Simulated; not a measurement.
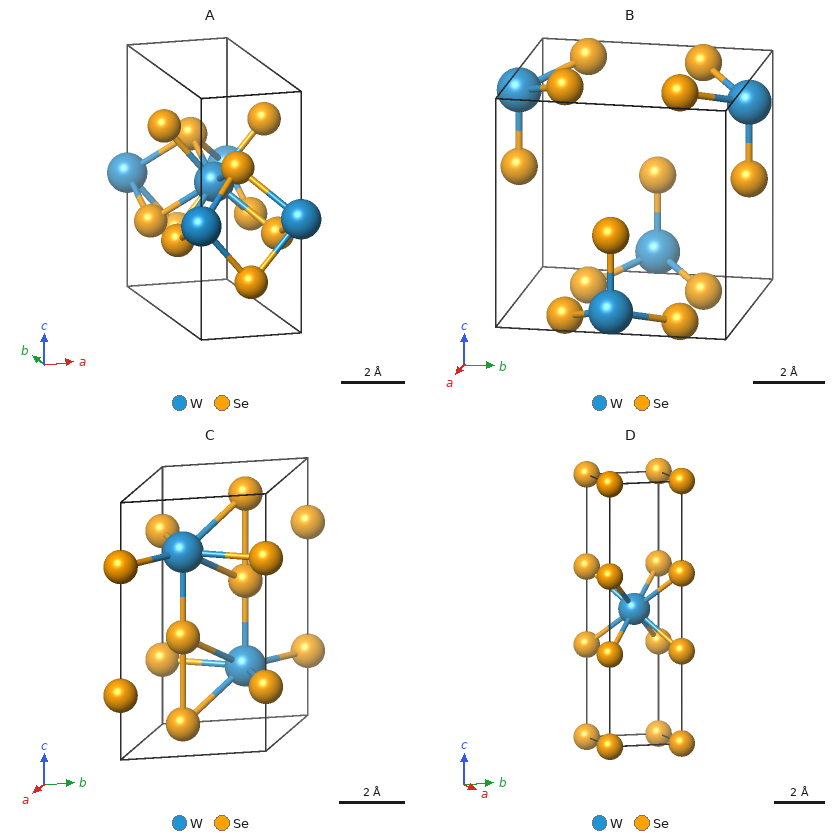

Four structures of WSe$_{3}$, each relaxed to rest (conventional cells in solid outline, small ones repeated, each panel with its own scale). Method: DFT PBE, scalar-relativistic, plane waves, PAW, without spin polarisation.

### Give the type and space group of each panel.

A: 8 atoms a cell on a primitive orthorhombic lattice, Pmmn; B: 8 atoms a cell on a primitive tetragonal lattice, P4/nmm; C: 8 atoms a cell on a primitive hexagonal lattice, P6_3/mmc; D: 4 atoms a cell on a primitive tetragonal lattice, P4/mmm.

### Which of these is lowest in energy, and how far above it do the others lie?

A, then D (+294 meV/atom), B (+389 meV/atom) and C (+644 meV/atom), energies at zero smearing.

### Collect the results in a table.

| panel | structure | E − E(lowest) (meV/atom) | volume (Å³/atom) | gap (eV) |
| --- | --- | --- | --- | --- |
| A | Pmmn | 0 | 25.7 | metal |
| D | P4/mmm | 294 | 24.3 | metal |
| B | P4/nmm | 389 | 38.0 | metal |
| C | P6_3/mmc | 644 | 19.0 | metal |

Some of these may be structure types tried for this composition rather than known phases, and the most stable form need not be among them. Gaps are taken on the k-mesh, the band path or extra points of each run.

Run times: 4 timed runs behind this (PBE cell relaxation; inputs of 4 to 8 atoms) took 78 s to 7.7 min of wall time each, on one thread of Arm Neoverse V2. Launch command: `dft run input.yaml --threads 1 --pin off --max-ram 2560MiB --backend cpu --events-out ev --progress --plain --runs-dir out`. The hosts were shared with other jobs. The program was a development build.
